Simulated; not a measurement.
**WO3: density, localisation and related maps**

```
W O
1.0
     7.07906    0.00000    0.00000
     0.00000   12.64051    0.00000
     0.00000    0.00000    3.89900
W O
6 18
Direct
  0.50000 0.00000 0.00000
  0.00000 0.50000 0.00000
  0.25000 0.25000 0.00000
  0.75000 0.75000 0.00000
  0.75000 0.25000 0.00000
  0.25000 0.75000 0.00000
  0.50000 0.00000 0.50000
  0.00000 0.50000 0.50000
  0.25000 0.25000 0.50000
  0.75000 0.75000 0.50000
  0.75000 0.25000 0.50000
  0.25000 0.75000 0.50000
  0.00000 0.21157 0.00000
  0.50000 0.71157 0.00000
  0.68265 0.10578 0.00000
  0.18265 0.60578 0.00000
  0.18265 0.39422 0.00000
  0.68265 0.89422 0.00000
  0.50000 0.28843 0.00000
  0.00000 0.78843 0.00000
  0.81735 0.39422 0.00000
  0.31735 0.89422 0.00000
  0.31735 0.10578 0.00000
  0.81735 0.60578 0.00000
```

Space group Cmmm; not relaxed (largest force 0.8 eV/Å); computed pressure about 11 GPa in this cell.

Level of theory: DFT, PBE, plane-wave PAW, default files, scalar-relativistic, frozen cores.

In a PAW calculation such maps are meaningful between the atoms, not at the nuclei.

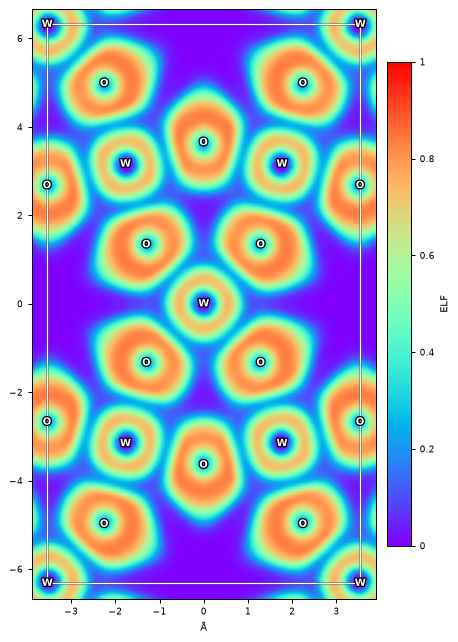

Figure 1. Electron localisation function on the (001) plane of the conventional cell.

### Read the bonding off the picture.

- The section cuts through W and O sites.
- W–O (1.84 Å): the ELF peaks at about 0.80 in the valence shell of O, 0.5 Å from its nucleus, and drops to about 0.25 between the two atoms.
- W–O (1.88 Å): the ELF peaks at about 0.80 in the valence shell of O, 0.6 Å from its nucleus, and drops to about 0.25 between the two atoms.
- The features right at W lie inside the PAW spheres, where the map follows smoothed inner orbitals and isn't to be read closely.

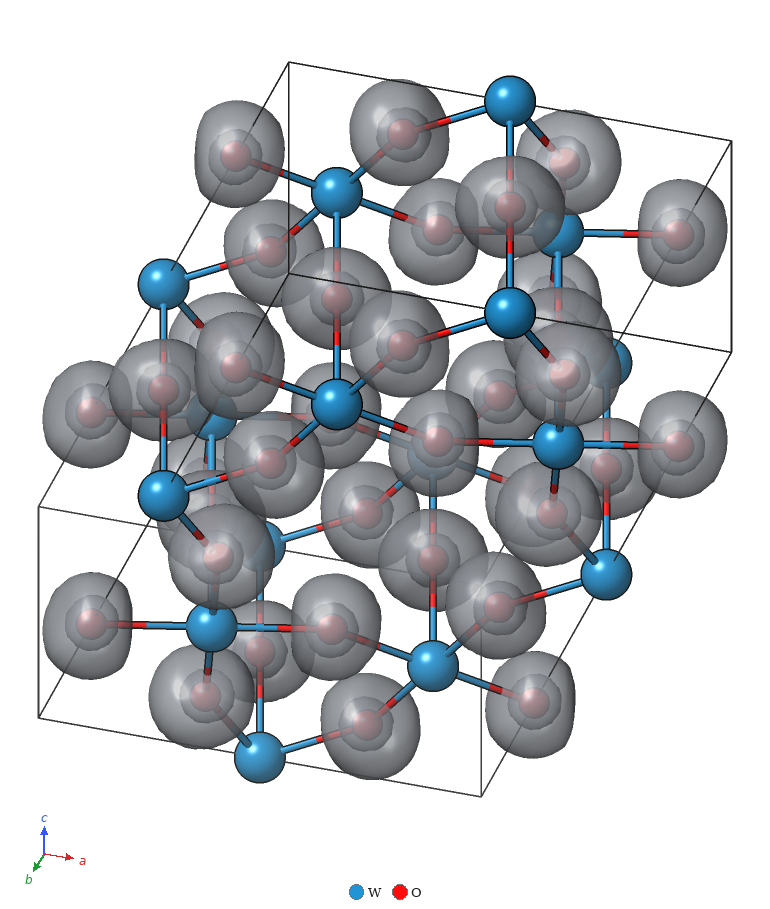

Figure 2. Isosurface of the electron localisation function at 0.75 (grey), seen at an oblique angle. Only the valence region is drawn (cores and ρ < 0.01 e/Å³ removed). Sticks mark near contacts.

### Identify the bonds, lone pairs and shells in this picture.

The ELF exceeds this value in 18 regions wrapped around O (the valence shell of each), counted in one cell of 24 atoms. Any copies at cell faces, edges or corners count once.

Run time: the run behind this (12 atoms in its input) took 25 s (wall time) on one thread of Intel Xeon Platinum 8259CL (Skylake/Cascade Lake), with a peak memory of 0.58 GiB. Launch command: `dft run input.yaml --threads 1 --pin off --max-ram 3072MiB --backend cpu --events-out ev --progress --plain --runs-dir out`. The host was shared with other jobs. The program was a development build.
